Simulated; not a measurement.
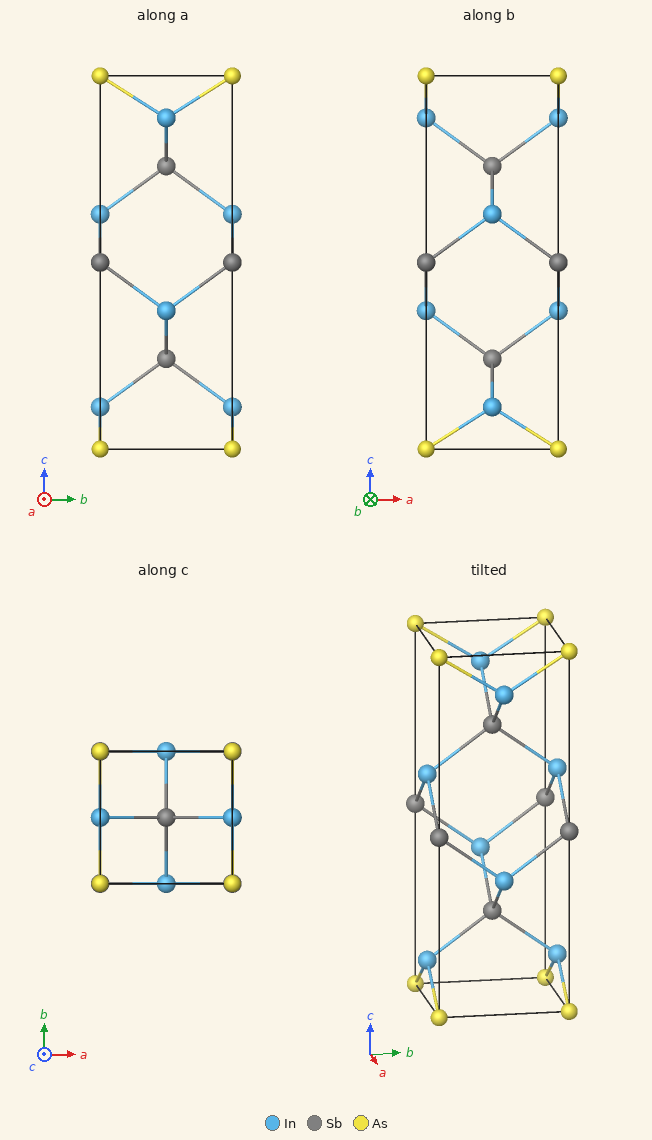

Ball-and-stick drawing of the structure, looking along the a axis, along the b axis, along the c axis and slightly off an axis. The conventional unit cell is outlined; an atom on or near a face, edge or corner is repeated at each equivalent position.

Lattice parameters: a = 4.617 Å, b = 4.617 Å, c = 13.030 Å, α = 90.00°, β = 90.00°, γ = 90.00°. Put a along x and b in the xy plane.

Turn the picture into a POSCAR file, with free fractional coordinates to two decimals.

Answer.
```
In Sb As
1.0
     4.617    0.000    0.000
     0.000    4.617    0.000
     0.000    0.000   13.030
In Sb As
4 3 1
Direct
  0.50 0.00 0.63
  0.00 0.50 0.89
  0.50 0.00 0.11
  0.00 0.50 0.37
  0.50 0.50 0.24
  0.00 0.00 0.50
  0.50 0.50 0.76
  0.00 0.00 0.00
```

The initial geometry was a structure type filled with these elements by a generator (whether the compound takes this form wasn't checked). Earlier steps of the study may have refined or changed the cell and positions. A calculation with the program used it as input.

The PBE single point behind this (8 atoms in its input) took 7.7 min on one thread of Arm Neoverse V2, with a peak memory of 1.6 GiB. Command: `dft run input.yaml --threads 1 --pin off --max-ram 2560MiB --backend cpu --events-out ev --progress --plain --runs-dir out`. The host was shared, so the time is rough. The program was a development build.
